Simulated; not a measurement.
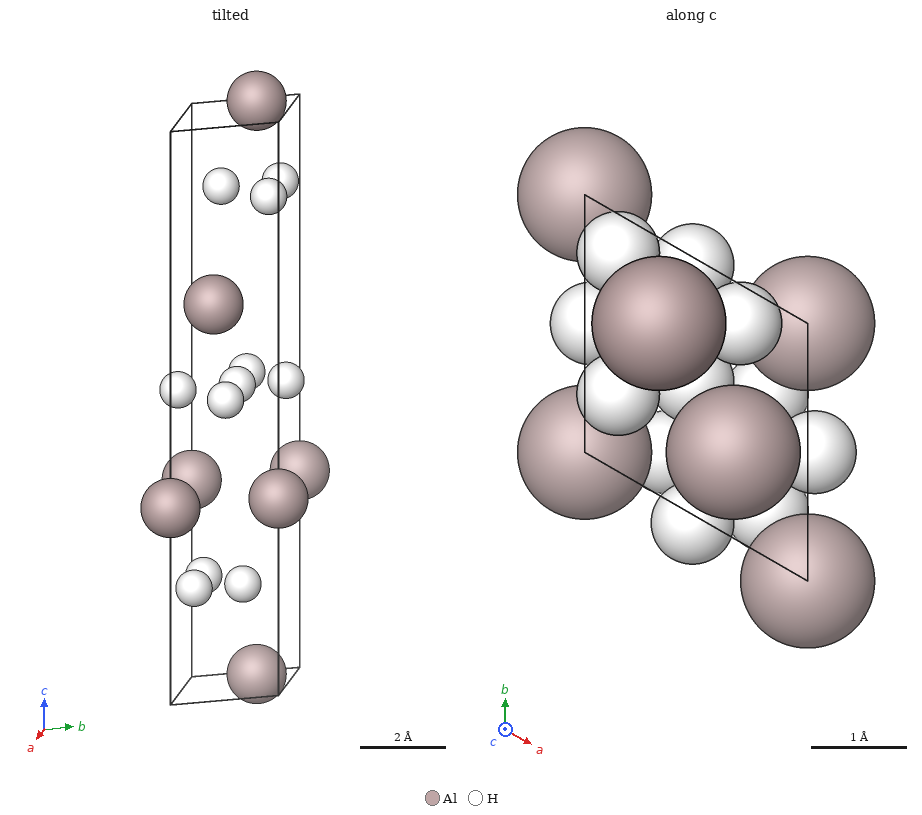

Crystal structure, spheres-only style, seen slightly off an axis and along the c axis. The edges of the conventional unit cell are marked. Cell: a = 2.71 Å, b = 2.71 Å, c = 14.02 Å, α = 90.00°, β = 90.00°, γ = 120.00°.

The cell started as a random cell made by a generator, so it need not be a real form of the compound. Earlier steps of the study, as a rule a relaxation of our own, may have changed the cell and positions, so they can lie some per cent off the listed ones. It was run through an electronic-structure code as a DFT input.

Q: Describe the crystal.

A: The stoichiometry is AlH$_{3}$. The symmetry is that of R3m (No. 160), on a rhombohedral (trigonal R) lattice. One cell contains 3 Al, 9 H, 12 atoms in all.

Setup: unnamed code, DFT PBE, scalar-relativistic, plane waves, PAW; plane-wave cutoff 420 eV, k-points about 0.15 Å⁻¹ apart, Gaussian smearing of 0.1 eV, no spin polarisation.

Q: What is the band gap, if any?

A: A metal: bands cross the Fermi level.

Q: Give the Bader charge of each element.

A: Al +0.30 e; H -0.10 e.

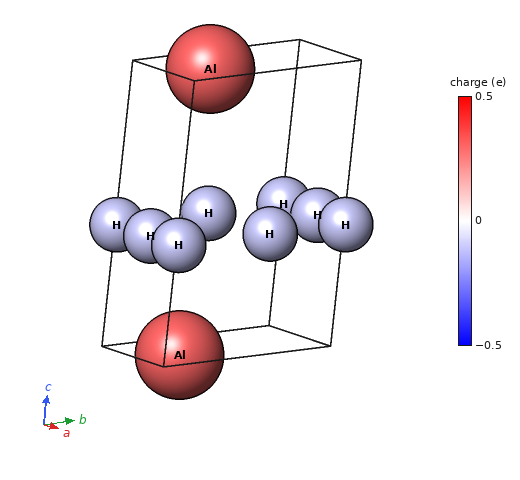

The atoms coloured by those charges. The run's cell of 4 atoms is drawn in a reduced setting, so axes and origin can differ from the first picture.

Q: Does this geometry sit at a stationary point of the energy?

A: Yes. All forces vanish to within 0.01 eV/Å. The pressure is 0.0 GPa, close to zero.

Run time: the PBE single point behind this (4 atoms in its input) took 64 s of wall time on one thread of Arm Neoverse V2, with a peak memory of 0.52 GiB. Command: `dft run input.yaml --threads 1 --pin off --max-ram 2560MiB --backend cpu --events-out ev --progress --plain --runs-dir out`. The host was shared, and the program was a development build.
